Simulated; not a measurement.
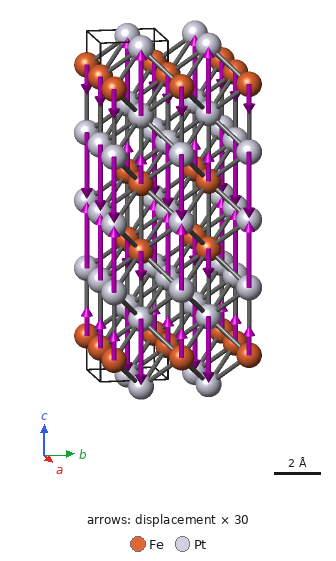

A relaxation of a crystal of Fe2Pt3 (a generated structure, set up in I4/mmm) (coarse preliminary run). The starting structure is drawn; purple arrows show the displacements (the part carried along by the change of the cell is left out), 30 times their true length.

Style: ball-and-stick. Shown: the conventional cell (2 times the calculation's cell), repeated 2 × 2 × 1 with one cell outlined, slightly off an axis. Lengths and directions refer to the drawn axes.

The calculation used an electronic-structure code, DFT PBE, scalar-relativistic, plane waves, PAW. Settings: plane-wave cutoff 420 eV; k-point mesh 8 × 8 × 8; occupations gaussian; smearing width 0.1 eV; collinear spin; cell and atoms relaxed; force threshold 0.04 eV/Å; at most 70 steps.

Q: Which element moves most?

A: Platinum: up to 0.100 Å, against 0.045 Å for iron.

Q: What happened in the run?

A: The energy falls by 114 meV per atom in 6 accepted moves (8 points after the start). The largest force component goes from 2.3 to 0.019 eV/Å. Pressure: 8.80 GPa at the start and 0.05 GPa at the end. The line search rejected the trial step at point 5 of the run, counted from 0. The SCF was repeated once at an unchanged geometry on a basis and grid sized afresh for the cell, which shifted the energy by 0.7 meV per atom at most. The largest moves relative to the cell, 0.100 Å, are those of Pt atoms. Largest moves by element: Pt 0.100 Å, Fe 0.045 Å. Cell: a = b 3.050 → 3.239 Å (+6.2 %), c 15.252 → 14.019 Å (−8.1 %). Volume +3.6 %. Some distances before and after: Pt–Pt 3.050 → 2.704 Å, Fe–Pt 3.050 → 2.858 Å, Fe–Fe 3.050 → 2.895 Å, Pt–Pt 2.642 → 2.795 Å. The space group stays I4/mmm (No. 139). The run took 58 s on 4 threads of Arm Neoverse V2, with other jobs on the host, peak memory 0.66 GiB.
